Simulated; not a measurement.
**TiSi: geometry relaxation (part 2 of 2)**

The same run, continued: TiSi (Pm-3m, 2 atoms in the cell); DFT, PBE, PAW with the program's default frozen-core files, scalar-relativistic, no spin polarisation; cutoff 420 eV, 14×14×14 k-mesh, Fermi–Dirac smearing of 0.05 eV. The structure was built on a prototype by a generator; it need not be a known phase. It belongs to a series of runs on one base structure; here: cell relaxed at zero pressure.

Geometry of the input (Å; fractional positions):
```
2.9490  0.0000  0.0000
0.0000  2.9490  0.0000
0.0000  0.0000  2.9490
Ti 0.0000  0.0000  0.0000
Si 0.5000  0.5000  0.5000
```

**The program's output, continued**
```
SCF iter   1: F=—  HF=-3136.033499 eV  |F-HF|=—  |Δ(HF+E_count)|=         —  Δρ=5.91e-5  dr2=1.70e-6  ethr=1.32e-8  ⟨swp⟩=2.4  Hψ=9251  notcnv=0
preconditioner: auto → none  [metal: Δε(μ)=0.013 eV  Ē_g=5.880 eV  σ=0.050 eV  W_gap=0.06  n_scr=6 (ndim 8)  ℏωp=19.1 eV  f_vac=0.000  D(μ)=3.04/eV (n_scr^D=32)]
SCF iter   2: F=—  HF=-3136.033508 eV  |F-HF|=—  |Δ(HF+E_count)|=   9.09e-6  Δρ=2.08e-5  dr2=1.82e-7  ethr=1.06e-8  ⟨swp⟩=1.6  Hψ=1637  notcnv=0
iter 3 did not close the SCF: its close was put off for the readings that it lacked (scf_convergence_deferred on its scf_iter line)
SCF iter   3: F=-3136.033508 eV  HF=-3136.033508 eV  |F-HF|=5.10e-10  |Δ(HF+E_count)|=   4.05e-8  Δρ=1.89e-6  dr2=5.01e-10  ethr=1.14e-9  ⟨swp⟩=2.0  Hψ=1835  notcnv=0
iter 4 did not close the SCF: its close was put off for the readings that it lacked (scf_convergence_deferred on its scf_iter line)
SCF iter   4: F=-3136.033508 eV  HF=-3136.033508 eV  |F-HF|=4.73e-11  |Δ(HF+E_count)|=  5.95e-10  Δρ=5.12e-7  dr2=7.03e-11  ethr=3.13e-12  ⟨swp⟩=2.0  Hψ=1974  notcnv=0
iter 5 did not close the SCF: its close was put off for the readings that it lacked (scf_convergence_deferred on its scf_iter line)
SCF iter   5: F=-3136.033508 eV  HF=-3136.033508 eV  |F-HF|=4.55e-13  |Δ(HF+E_count)|=  8.64e-12  Δρ=5.38e-8  dr2=6.32e-13  ethr=1.00e-12  ⟨swp⟩=2.2  Hψ=1788  notcnv=0
SCF iter   6: F=-3136.033508 eV  HF=-3136.033508 eV  |F-HF|=9.09e-13  |Δ(HF+E_count)|=  4.55e-13  Δρ=6.12e-9  dr2=8.77e-15  ethr=1.00e-12  ⟨swp⟩=1.0  Hψ=3360  notcnv=0
SCF 6 converged in 6 iterations: F = -3136.033508 eV  dr2 = 8.77e-15
relax step   6: F+E_penalty+E_count = -3136.03350766 eV  Δ(F+E_penalty+E_count) = -1.810e-5 eV  max|allowed force component| = 1.304e-31 eV/Å  Δτ_max = 0.0000 Å  P = +0.006 GPa  Ω = 30.203 Å³  energy of the carried Pulay correction = -5.978e-6 eV  (6 SCF iters, dr2 threshold 7.92e-8 eV, accepted)
iter 1 solved again at ethr=3.27e-9 eV; its pass at ethr=3.10e-3 eV (dr2=5.23e-7 eV) is discarded
SCF iter   1: F=—  HF=-3136.033504 eV  |F-HF|=—  |Δ(HF+E_count)|=         —  Δρ=1.24e-6  dr2=7.26e-11  ethr=3.27e-9  ⟨swp⟩=3.2  Hψ=12077  notcnv=0
SCF iter   2: F=—  HF=-3136.033513 eV  |F-HF|=—  |Δ(HF+E_count)|=   9.47e-6  Δρ=6.27e-7  dr2=2.26e-11  ethr=1.00e-12  ⟨swp⟩=3.0  Hψ=2703  notcnv=0
iter 3 did not close the SCF: its close was put off for the readings that it lacked (scf_convergence_deferred on its scf_iter line)
SCF iter   3: F=-3136.033513 eV  HF=-3136.033513 eV  |F-HF|=9.09e-12  |Δ(HF+E_count)|=  2.36e-11  Δρ=2.81e-7  dr2=3.62e-12  ethr=1.00e-12  ⟨swp⟩=1.0  Hψ=1440  notcnv=0
iter 4 did not close the SCF: its close was put off for the readings that it lacked (scf_convergence_deferred on its scf_iter line)
SCF iter   4: F=-3136.033513 eV  HF=-3136.033513 eV  |F-HF|=4.55e-13  |Δ(HF+E_count)|=  1.00e-11  Δρ=4.30e-8  dr2=1.97e-13  ethr=1.00e-12  ⟨swp⟩=1.0  Hψ=1440  notcnv=0
iter 5 did not close the SCF: its close was put off for the readings that it lacked (scf_convergence_deferred on its scf_iter line)
SCF iter   5: F=-3136.033513 eV  HF=-3136.033513 eV  |F-HF|=9.09e-13  |Δ(HF+E_count)|=  9.09e-13  Δρ=5.74e-9  dr2=4.35e-15  ethr=1.00e-12  ⟨swp⟩=1.0  Hψ=1440  notcnv=0
iter 6 did not close the SCF: its close was put off for the readings that it lacked (scf_convergence_deferred on its scf_iter line)
SCF iter   6: F=-3136.033513 eV  HF=-3136.033513 eV  |F-HF|=0.00e0  |Δ(HF+E_count)|=  9.09e-13  Δρ=2.21e-9  dr2=7.16e-16  ethr=1.00e-12  ⟨swp⟩=1.0  Hψ=1440  notcnv=0
SCF iter   7: F=-3136.033513 eV  HF=-3136.033513 eV  |F-HF|=0.00e0  |Δ(HF+E_count)|=    0.00e0  Δρ=7.61e-10  dr2=5.49e-17  ethr=1.00e-12  ⟨swp⟩=1.3  Hψ=3412  notcnv=0
SCF 7 converged in 7 iterations: F = -3136.033513 eV  dr2 = 5.49e-17
relax step   7: F+E_penalty+E_count = -3136.03351307 eV  Δ(F+E_penalty+E_count) = -5.407e-6 eV  max|allowed force component| = 4.109e-32 eV/Å  Δτ_max = 0.0000 Å  P = +0.005 GPa  Ω = 30.203 Å³  stress off target by 5.47e-3 GPa  SCF on the basis re-selected at this cell (its energy is not comparable with the rows above)  (7 SCF iters)
```

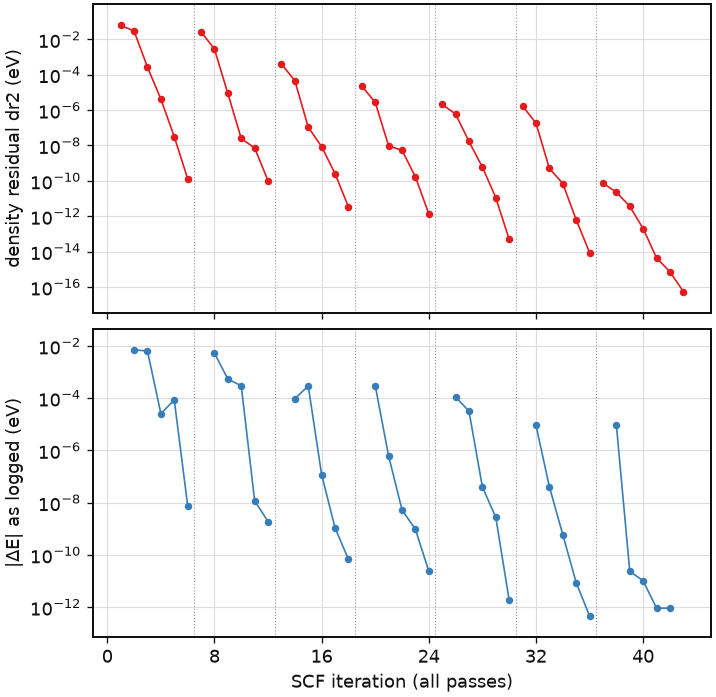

Convergence of the self-consistent field: density residual dr2 and size of the energy change against the SCF iteration. The dotted lines part the SCF passes of the relaxation: geometry steps, rejected trials and re-solves on a re-selected basis. The 7 passes take 6 to 7 iterations each, 43 in all.

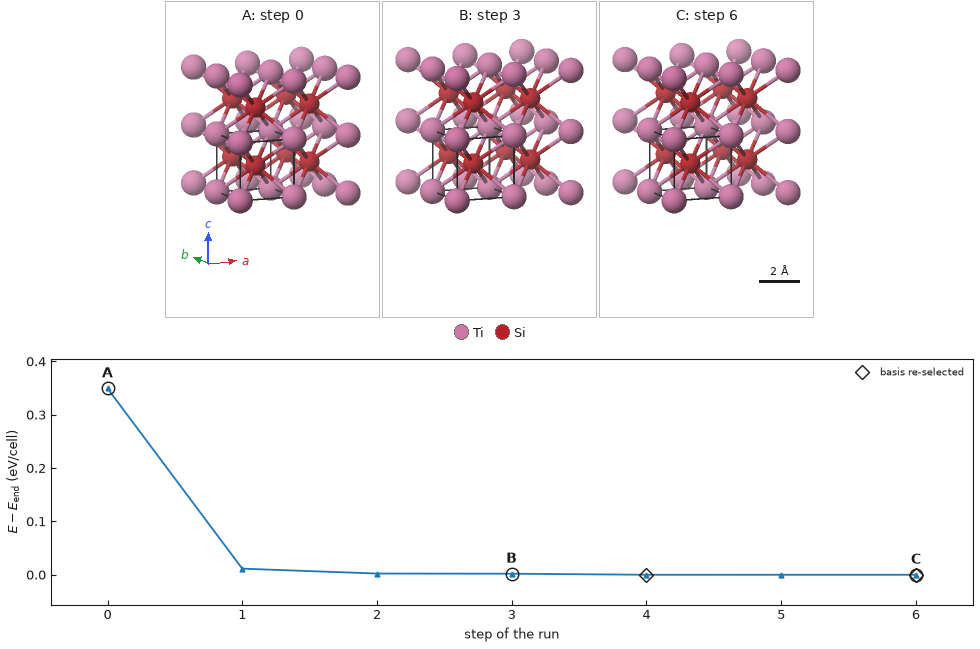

Frames of the relaxation (ball-and-stick view of the cell of the calculation, repeated 2 × 2 × 2, seen slightly off an axis) above the curves, on which the letters mark them (the first geometry is step 0 here and step 1 in the log).

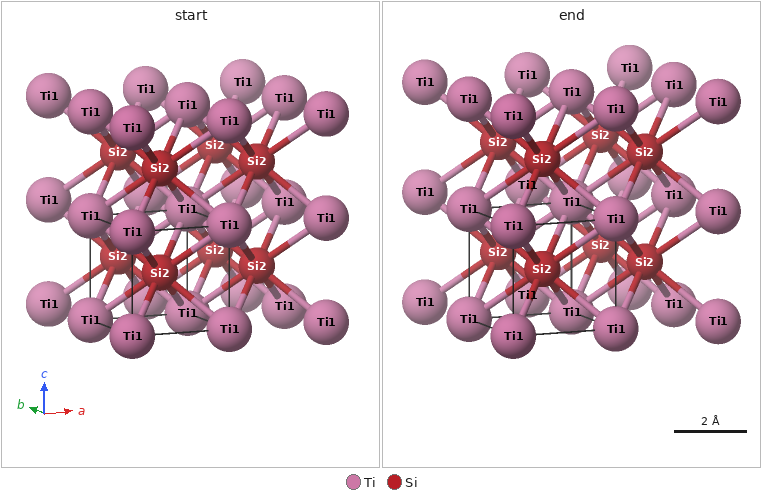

Before (left) and after (right) the relaxation, at one scale (ball-and-stick view of the cell of the calculation, repeated 2 × 2 × 2, seen slightly off an axis). No atom moves by more than 0.005 Å relative to the cell. The drawn cell changes as follows: a = b = c 2.949 → 3.114 Å (+5.6 %); the volume changes by +17.8 %. Among the contacts that change: Ti1–Si2 2.554 → 2.697 Å. The space group stays Pm-3m (No. 221). Over 4 geometry steps the energy falls by 0.349 eV per cell of the calculation. All forces vanish by symmetry, so only the cell relaxes. The pressure goes from 27.90 to 0.01 GPa. 1 further SCF at an unchanged geometry re-selected the plane-wave basis for the new cell. The energy change given includes the shifts at the re-selections in mid-walk, which come without any move. A last SCF at the same geometry on a re-selected plane-wave basis shifts the energy by next to nothing (0.0 meV per cell of the calculation). (Atoms are counted from 1 in the order of the input.)

```
basis re-selected at this cell: Δ(F+E_penalty+E_count) = -5.407e-6 eV, ΔP = -0.000 GPa vs the last step (what re-selecting the basis moved, of the pressure what is left beyond the Pulay correction that the steps carried, after the strain that the cell walked since its last selection, with what the two solves' SCF thresholds leave and, on support functions, any second-order correction that the steps lacked; it is no measure of the basis error at this ecutwfc). This SCF's stress stands 5.47e-3 GPa from its target on what of the cell is left free (relax.cell.stress_tol is 5.00e-2 GPa) and its largest allowed force component is 4.11e-32 eV/Å (relax.f_tol is 5.00e-3 eV/Å): within both
SCF converged after 7 iterations
Free energy (F): -3136.033513 eV
Harris-Foulkes:  -3136.033513 eV  (|F-HF|=0.00e0)
Internal energy: -3136.008056 eV  (E = F + TS)
E sigma→0 (E₀):  -3136.020784 eV
Entropy (-TS):   -0.025457 eV (-12.729 meV/atom)
Fermi energy:    12.848580 eV
--- Per-component energies (eV) ---
  E_band       = -135.619493
  E_kinetic    = 315.333953
  E_local      = -946.142549  (includes V_loc(G=0)·N_el)
  E_nonlocal   = 34.351844
  E_hartree    = 402.689597
  E_xc         = -154.134354
  E_vxc        = -170.694841  (∫ρ·V_xc dr)
  E_paw        = -1560.590411  (= ΣΔE_a)
  E_vpaw       = -173.847217  (= ΣTr[D̂ρ^β])
  E_aug_tail   = 0.000122  (compensation charges beyond the density's cutoff)
  E_ewald      = -1227.516260
  E_smearing   = -0.025457  (= −TS)
  E_closure    = 0.000000  (closes the sum)
  Σ components = -3136.033513   (vs F -3136.033513, Δ=0.00e0)
--- Forces (eV/Å), atoms counted from 1 ---
  atom   1  Ti     0.00000000     0.00000000    -0.00000000
  atom   2  Si     0.00000000     0.00000000     0.00000000
  max |Σ_I F_I| component: 8.22e-32 eV/Å
--- Stress (GPa, compression-positive) ---
        0.005470      -0.000000       0.000000
       -0.000000       0.005470       0.000000
        0.000000       0.000000       0.005470
  P = ⅓ Tr σ = 0.0055 GPa (0.055 kbar)
--- Relaxed structure (5 steps of the walk, 5 accepted, 2 SCFs on fresh bases) ---
  F+E_penalty+E_count = -3136.03351307 eV   max|allowed force component| = 4.109e-32 eV/Å   (the final SCF, on the basis selected at the relaxed cell)
  cell:  # Å, volume = 30.2032 Å³
    - [3.114232248858698, -2.8487713760727865e-34, -1.103397363971854e-33]
    - [-5.416677968589101e-34, 3.114232248858698, 6.419766481290786e-35]
    - [-1.103397363971854e-33, 6.419766481290786e-35, 3.114232248858698]
  atoms:
    - { symbol: Ti, position: [3.483070244196207e-34, -2.721148628278327e-36, -5.4422972565566055e-36] }
    - { symbol: Si, position: [0.5, 0.5, 0.5] }
```

**Trajectory as extended XYZ (Å, eV, eV/Å), 7 frames, from step=1 to step=7**
```
2
Lattice="2.9490 0.0000 0.0000 0.0000 2.9490 0.0000 0.0000 0.0000 2.9490" Properties=species:S:1:pos:R:3:forces:R:3 step=1 energy=-3135.68416 pressure_GPa=27.90
Ti    0.0000    0.0000    0.0000    0.0000   0.0000   0.0000
Si    1.4745    1.4745    1.4745    0.0000   0.0000   0.0000
2
Lattice="3.0840 0.0000 0.0000 0.0000 3.0840 0.0000 0.0000 0.0000 3.0840" Properties=species:S:1:pos:R:3:forces:R:3 step=2 energy=-3136.02205 pressure_GPa=3.78
Ti    0.0000    0.0000    0.0000    0.0000   0.0000   0.0000
Si    1.5420    1.5420    1.5420    0.0000   0.0000   0.0000
2
Lattice="3.1075 0.0000 0.0000 0.0000 3.1075 0.0000 0.0000 0.0000 3.1075" Properties=species:S:1:pos:R:3:forces:R:3 step=3 energy=-3136.03122 pressure_GPa=0.69
Ti    0.0000    0.0000    0.0000    0.0000   0.0000   0.0000
Si    1.5537    1.5537    1.5537    0.0000   0.0000   0.0000
2
Lattice="3.1128 0.0000 0.0000 0.0000 3.1128 0.0000 0.0000 0.0000 3.1128" Properties=species:S:1:pos:R:3:forces:R:3 step=4 energy=-3136.03154 pressure_GPa=0.03
Ti    0.0000    0.0000    0.0000    0.0000   0.0000   0.0000
Si    1.5564    1.5564    1.5564    0.0000   0.0000   0.0000
2
Lattice="3.1128 0.0000 0.0000 0.0000 3.1128 0.0000 0.0000 0.0000 3.1128" Properties=species:S:1:pos:R:3:forces:R:3 step=5 energy=-3136.03349 pressure_GPa=0.18
Ti    0.0000    0.0000    0.0000    0.0000   0.0000   0.0000
Si    1.5564    1.5564    1.5564    0.0000   0.0000   0.0000
2
Lattice="3.1142 0.0000 0.0000 0.0000 3.1142 0.0000 0.0000 0.0000 3.1142" Properties=species:S:1:pos:R:3:forces:R:3 step=6 energy=-3136.03351 pressure_GPa=0.01
Ti    0.0000    0.0000    0.0000    0.0000   0.0000   0.0000
Si    1.5571    1.5571    1.5571    0.0000   0.0000   0.0000
2
Lattice="3.1142 0.0000 0.0000 0.0000 3.1142 0.0000 0.0000 0.0000 3.1142" Properties=species:S:1:pos:R:3:forces:R:3 step=7 energy=-3136.03351 pressure_GPa=0.01
Ti    0.0000    0.0000    0.0000    0.0000   0.0000   0.0000
Si    1.5571    1.5571    1.5571    0.0000   0.0000   0.0000
```

Cost: the run behind this (2 atoms in its input) took 13 s of wall time on one thread of Arm Neoverse V2, with a peak memory of 0.34 GiB. Command: `dft run input.yaml --threads 1 --pin off --max-ram 2048MiB --backend cpu --events-out ev --progress --plain --runs-dir out`. The host was shared with other jobs. The program was a development build.
